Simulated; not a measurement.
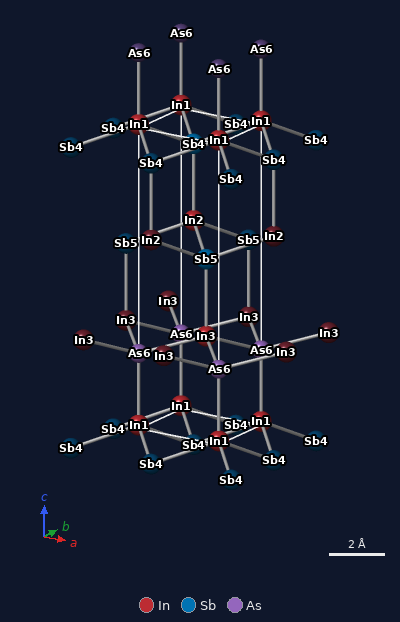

**Figure 1.** The structure as given in the input (ball-and-stick view of the cell of the calculation, seen slightly off an axis; neighbours outside the cell are drawn fainter; atoms are numbered from 1 in the order of the input). An atom can appear more than once, as a periodic image. Near neighbours in the periodic cell (some may lie outside the picture): In has 1 As at 2.68 Å and 3 Sb at 2.84 Å; In has 4 Sb at 2.84 to 2.86 Å; In has 3 As at 2.77 Å and 1 Sb at 2.88 Å; Sb has 4 In at 2.84 to 2.88 Å; As has 4 In at 2.68 to 2.77 Å.

## What a change does: band-structure calculation on In3Sb2As

System: In3Sb2As (P3m1, 6 atoms in the cell).
Method of run 1: DFT PBEsol, scalar-relativistic, plane waves, PAW, no spin polarisation.

The structure was made by a generator, so it may or may not be a known phase. Text and figures count atoms from 1; the logs count them from 0 in places.

### Input file, run 1
```yaml
crystal:
  lattice:
    - [4.5896861732, 0.0, 0.0]
    - [-2.2948430866, 3.9747848213, 0.0]
    - [0.0, 0.0, 11.241823243]
  atoms:
    - { symbol: In, position: [0.0, 0.0, 0.0121200445] }
    - { symbol: In, position: [0.3333333333, 0.6666666667, 0.6672694381] }
    - { symbol: In, position: [0.6666666667, 0.3333333333, 0.3211311751] }
    - { symbol: Sb, position: [0.3333333333, 0.6666666667, 0.9217451963] }
    - { symbol: Sb, position: [0.6666666667, 0.3333333333, 0.5770964966] }
    - { symbol: As, position: [0.0, 0.0, 0.2506376494] }
basis:
  ecutwfc: 420
kpoints:
  mp_grid: { grid: [12, 12, 4] }
  band_path:
    path:
      - [[0.0, 0.0, 0.0], [0.5, 0.0, 0.0], [0.33333333, 0.33333333, 0.0], [0.0, 0.0, 0.0], [0.0, 0.0, 0.5], [0.5, 0.0, 0.5], [0.33333333, 0.33333333, 0.5], [0.0, 0.0, 0.5]]
      - [[0.5, 0.0, 0.5], [0.5, 0.0, 0.0]]
      - [[0.33333333, 0.33333333, 0.5], [0.33333333, 0.33333333, 0.0]]
    npoints: 14
hamiltonian:
  xc: pbesol
scf:
  occupations: { method: gaussian, width: 0.1 }
  n_extra_bands: 15
output:
  forces: true
  stress: true
  eigenvalues: true
  populations: true
  dos: { projected: true, de: 0.02, nscf_kmesh: { grid: [15, 15, 5] } }
  bader: true
  write_density: true
  write_potential: true
  elf: true
  volumetric_format: npy
```

Launched with:
```bash
dft run input.yaml --threads 1 --pin off --max-ram 2560MiB --backend cpu --events-out ev --progress --plain --runs-dir out
```

Hardware: 1 thread of Arm Neoverse V1, 24 GiB of memory available, shared host.

### Output, shortened to warnings, some set-up lines, iterations and results (run 1)
```
Basis set: ecut = 420 eV, 4039 PW (Γ), exchange–correlation on 64×64×160 points (8 copies of the dense FFT grid, shifted against one another)
Symmetry: 6 space group operations
k-points: 69 of 576 (time reversal used)
Initial density: superposition of atomic densities (neutral atoms: chi_scale 0, normalization atom), corrected by the library's trained network
[...]
SCF iter   1: F=—  HF=-34205.953714 eV  |F-HF|=—  |Δ(HF+E_count)|=         —  Δρ=3.83e-3  dr2=8.40e-2  ethr=1.77e-3  ⟨swp⟩=7.4  Hψ=16907  notcnv=0  defer=152
SCF iter   2: F=—  HF=-34205.935072 eV  |F-HF|=—  |Δ(HF+E_count)|=   1.86e-2  Δρ=2.41e-3  dr2=3.96e-2  ethr=1.00e-4  ⟨swp⟩=1.0  Hψ=4554  notcnv=0  defer=171
SCF iter   3: F=—  HF=-34205.929047 eV  |F-HF|=—  |Δ(HF+E_count)|=   6.03e-3  Δρ=1.09e-3  dr2=8.96e-3  ethr=4.71e-5  ⟨swp⟩=2.9  Hψ=6241  notcnv=0  defer=171
SCF iter   4: F=—  HF=-34205.928106 eV  |F-HF|=—  |Δ(HF+E_count)|=   9.42e-4  Δρ=6.22e-4  dr2=4.08e-3  ethr=1.07e-5  ⟨swp⟩=2.0  Hψ=5110  notcnv=0  defer=171
SCF iter   5: F=—  HF=-34205.928118 eV  |F-HF|=—  |Δ(HF+E_count)|=   1.29e-5  Δρ=4.54e-4  dr2=8.98e-4  ethr=4.86e-6  ⟨swp⟩=3.0  Hψ=6257  notcnv=0  defer=171
SCF iter   6: F=—  HF=-34205.928009 eV  |F-HF|=—  |Δ(HF+E_count)|=   1.09e-4  Δρ=1.83e-4  dr2=2.77e-4  ethr=1.07e-6  ⟨swp⟩=2.0  Hψ=6165  notcnv=0  defer=171
SCF iter   7: F=—  HF=-34205.927956 eV  |F-HF|=—  |Δ(HF+E_count)|=   5.37e-5  Δρ=7.53e-5  dr2=6.67e-5  ethr=3.30e-7  ⟨swp⟩=2.0  Hψ=6203  notcnv=0  defer=171
SCF iter   8: F=—  HF=-34205.928032 eV  |F-HF|=—  |Δ(HF+E_count)|=   7.67e-5  Δρ=3.55e-5  dr2=1.20e-5  ethr=7.95e-8  ⟨swp⟩=2.0  Hψ=4059  notcnv=0  defer=433
SCF iter   9: F=—  HF=-34205.928037 eV  |F-HF|=—  |Δ(HF+E_count)|=   4.60e-6  Δρ=1.61e-5  dr2=1.03e-6  ethr=1.43e-8  ⟨swp⟩=2.0  Hψ=4141  notcnv=0  defer=433
SCF iter  10: F=-34205.928038 eV  HF=-34205.928037 eV  |F-HF|=1.13e-7  |Δ(HF+E_count)|=   5.15e-7  Δρ=5.03e-6  dr2=9.91e-8  ethr=1.19e-10  ⟨swp⟩=14.8  Hψ=32006  notcnv=0
SCF 1 converged in 10 iterations: F = -34205.928038 eV  dr2 = 9.91e-8
NSCF: frozen V_eff on 129 k-points
NSCF: frozen V_eff on 119 k-points
SCF converged after 10 iterations
Free energy (F): -34205.928038 eV
Harris-Foulkes:  -34205.928037 eV  (|F-HF|=1.13e-7)
Internal energy: -34205.926640 eV  (E = F + TS)
E sigma→0 (E₀):  -34205.927339 eV
Entropy (-TS):   -0.001398 eV (-0.233 meV/atom)
Fermi energy:    6.605572 eV
--- Per-component energies (eV) ---
  E_band       = -908.061053
  E_kinetic    = 1244.312311
  E_local      = -10007.887365  (includes V_loc(G=0)·N_el)
  E_nonlocal   = 1165.767432
  E_hartree    = 4463.666591
  E_xc         = -990.988326
  E_vxc        = -568.153733  (∫ρ·V_xc dr)
  E_paw        = -23046.433035  (= ΣΔE_a)
  E_vpaw       = -1669.434935  (= ΣTr[D̂ρ^β])
  E_aug_tail   = 0.000080  (compensation charges beyond the density's cutoff)
  E_ewald      = -7036.702179
  E_core_change = 2.337850  (= ΣΔE_core)
  E_smearing   = -0.001398  (= −TS)
  E_closure    = 0.000000  (closes the sum)
  Σ components = -34205.928038   (vs F -34205.928038, Δ=0.00e0)
--- Forces (eV/Å), atoms counted from 1 ---
  atom   1  In    -0.00000000     0.00000000     0.00185591
  atom   2  In    -0.00000000     0.00000000    -0.01260174
  atom   3  In    -0.00000000     0.00000000     0.00814383
  atom   4  Sb     0.00000000    -0.00000000     0.01412602
  atom   5  Sb     0.00000000    -0.00000000     0.01882544
  atom   6  As     0.00000000    -0.00000000    -0.03032364
  max |Σ_I F_I| component: 2.58e-5 eV/Å
--- Stress (GPa, compression-positive) ---
       -2.108727      -0.000000      -0.000000
       -0.000000      -2.108727       0.000000
       -0.000000       0.000000      -2.119553
  P = ⅓ Tr σ = -2.1123 GPa (-21.123 kbar)
--- Löwdin populations: 6 sites ---
  site symbol       q [e]
     0     In     12.9813
     1     In     13.0473
     2     In     12.8130
     3     Sb     14.9212
     4     Sb     14.9212
     5     As     15.2075
  spilling = 0.001291 (of n_electrons = 84.000000)
--- Bader charges: 6 sites ---
  site symbol  charge [e]  shift [e]
     0     In      0.4815     0.0005
     1     In      0.4246     0.0002
     2     In      0.6296     0.0003
     3     Sb     -0.4317     0.0002
     4     Sb     -0.4301     0.0002
     5     As     -0.6739     0.0007
  estimated error of the sums over rays = 4.1e-4 e
```

For run 2 the input was changed thus:
```diff
-  xc: pbesol
+  xc: pbe
```

How does run 2 compare with run 1?

The total energies belong to different methods, so their difference says nothing on which is more stable or more accurate. The pressure goes from −2.11 to 0.00 GPa. The largest force goes from 0.030 to 0.002 eV/Å. The functional changes from PBEsol to PBE. Along LDA, PBEsol, PBE and RPBE the binding weakens and the preferred volume grows, so the same cell is under more pressure with the later ones. The SCF takes 11 iterations against 10.

### Output, shortened to warnings, some set-up lines, iterations and results (run 2)
```
Basis set: ecut = 420 eV, 4039 PW (Γ), exchange–correlation on 64×64×160 points (8 copies of the dense FFT grid, shifted against one another)
Symmetry: 6 space group operations
k-points: 69 of 576 (time reversal used)
Initial density: superposition of atomic densities (neutral atoms: chi_scale 0, normalization atom), corrected by the library's trained network
[...]
SCF iter   1: F=—  HF=-34619.534325 eV  |F-HF|=—  |Δ(HF+E_count)|=         —  Δρ=2.28e-3  dr2=5.14e-2  ethr=1.77e-3  ⟨swp⟩=7.4  Hψ=16900  notcnv=0  defer=160
SCF iter   2: F=—  HF=-34619.523929 eV  |F-HF|=—  |Δ(HF+E_count)|=   1.04e-2  Δρ=1.44e-3  dr2=2.64e-2  ethr=6.12e-5  ⟨swp⟩=2.0  Hψ=5575  notcnv=0  defer=174
SCF iter   3: F=—  HF=-34619.520762 eV  |F-HF|=—  |Δ(HF+E_count)|=   3.17e-3  Δρ=8.58e-4  dr2=8.09e-3  ethr=3.15e-5  ⟨swp⟩=2.1  Hψ=3934  notcnv=0  defer=174
SCF iter   4: F=—  HF=-34619.520017 eV  |F-HF|=—  |Δ(HF+E_count)|=   7.44e-4  Δρ=5.43e-4  dr2=2.79e-3  ethr=9.63e-6  ⟨swp⟩=1.9  Hψ=3514  notcnv=0  defer=174
SCF iter   5: F=—  HF=-34619.519853 eV  |F-HF|=—  |Δ(HF+E_count)|=   1.65e-4  Δρ=3.71e-4  dr2=4.75e-4  ethr=3.32e-6  ⟨swp⟩=2.3  Hψ=4909  notcnv=0  defer=174
SCF iter   6: F=—  HF=-34619.519795 eV  |F-HF|=—  |Δ(HF+E_count)|=   5.74e-5  Δρ=1.20e-4  dr2=1.17e-4  ethr=5.66e-7  ⟨swp⟩=2.0  Hψ=6188  notcnv=0  defer=174
SCF iter   7: F=—  HF=-34619.519764 eV  |F-HF|=—  |Δ(HF+E_count)|=   3.17e-5  Δρ=5.86e-5  dr2=3.58e-5  ethr=1.40e-7  ⟨swp⟩=2.0  Hψ=6208  notcnv=0  defer=174
SCF iter   8: F=—  HF=-34619.519847 eV  |F-HF|=—  |Δ(HF+E_count)|=   8.29e-5  Δρ=3.95e-5  dr2=7.14e-6  ethr=4.26e-8  ⟨swp⟩=2.0  Hψ=4388  notcnv=0  defer=349
SCF iter   9: F=—  HF=-34619.519851 eV  |F-HF|=—  |Δ(HF+E_count)|=   4.79e-6  Δρ=1.25e-5  dr2=6.87e-7  ethr=8.50e-9  ⟨swp⟩=2.0  Hψ=5187  notcnv=0  defer=353
SCF iter  10: F=—  HF=-34619.519852 eV  |F-HF|=—  |Δ(HF+E_count)|=   4.45e-7  Δρ=4.75e-6  dr2=1.14e-7  ethr=8.18e-10  ⟨swp⟩=2.0  Hψ=5865  notcnv=0  defer=353
SCF iter  11: F=-34619.519852 eV  HF=-34619.519852 eV  |F-HF|=1.21e-8  |Δ(HF+E_count)|=   1.92e-7  Δρ=1.55e-6  dr2=1.40e-8  ethr=1.19e-10  ⟨swp⟩=16.8  Hψ=29324  notcnv=0
SCF 1 converged in 11 iterations: F = -34619.519852 eV  dr2 = 1.40e-8
NSCF: frozen V_eff on 129 k-points
NSCF: frozen V_eff on 119 k-points
SCF converged after 11 iterations
Free energy (F): -34619.519852 eV
Harris-Foulkes:  -34619.519852 eV  (|F-HF|=1.21e-8)
Internal energy: -34619.518557 eV  (E = F + TS)
E sigma→0 (E₀):  -34619.519205 eV
Entropy (-TS):   -0.001295 eV (-0.216 meV/atom)
Fermi energy:    6.760335 eV
--- Per-component energies (eV) ---
  E_band       = -897.673605
  E_kinetic    = 1243.251230
  E_local      = -9999.944731  (includes V_loc(G=0)·N_el)
  E_nonlocal   = 1156.100258
  E_hartree    = 4470.387757
  E_xc         = -999.816852
  E_vxc        = -566.727105  (∫ρ·V_xc dr)
  E_paw        = -23452.794121  (= ΣΔE_a)
  E_vpaw       = -1671.125741  (= ΣTr[D̂ρ^β])
  E_aug_tail   = 0.000082  (compensation charges beyond the density's cutoff)
  E_ewald      = -7036.702179
  E_smearing   = -0.001295  (= −TS)
  E_closure    = -0.000000  (closes the sum)
  Σ components = -34619.519852   (vs F -34619.519852, Δ=0.00e0)
--- Forces (eV/Å), atoms counted from 1 ---
  atom   1  In    -0.00000000     0.00000000    -0.00137104
  atom   2  In    -0.00000000     0.00000000     0.00069499
  atom   3  In    -0.00000000     0.00000000    -0.00115749
  atom   4  Sb     0.00000000    -0.00000000    -0.00068878
  atom   5  Sb     0.00000000    -0.00000000     0.00048533
  atom   6  As     0.00000000    -0.00000000     0.00205116
  max |Σ_I F_I| component: 1.42e-5 eV/Å
--- Stress (GPa, compression-positive) ---
        0.000591       0.000000      -0.000000
        0.000000       0.000591       0.000000
       -0.000000       0.000000       0.006134
  P = ⅓ Tr σ = 0.0024 GPa (0.024 kbar)
--- Löwdin populations: 6 sites ---
  site symbol       q [e]
     0     In     12.9655
     1     In     13.0329
     2     In     12.7927
     3     Sb     14.9346
     4     Sb     14.9343
     5     As     15.2274
  spilling = 0.001340 (of n_electrons = 84.000000)
--- Bader charges: 6 sites ---
  site symbol  charge [e]  shift [e]
     0     In      0.5137     0.0006
     1     In      0.4549     0.0002
     2     In      0.6625     0.0004
     3     Sb     -0.4626     0.0002
     4     Sb     -0.4604     0.0002
     5     As     -0.7081     0.0008
  estimated error of the sums over rays = 3.8e-4 e
```

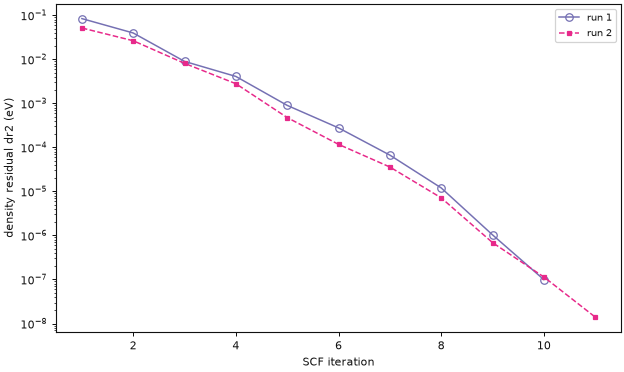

**Figure 2.** Convergence of the two runs: density residual dr2 against the SCF iteration. Run 1 takes 10 iterations in all, and run 2 takes 11.

### The two runs side by side

```tsv
quantity	run 1	run 2
outcome	converged	converged
free energy per atom (eV)	−5700.9880	−5769.9200
gap on the mesh (eV)	0.00	0.00
pressure (GPa)	−2.11	0.00
largest force (eV/Å)	0.030	0.002
SCF iterations	10	11
irreducible k-points	69	69
plane waves at Γ	4039	4039
wall time (shared host)	6.9 min	7.7 min
```
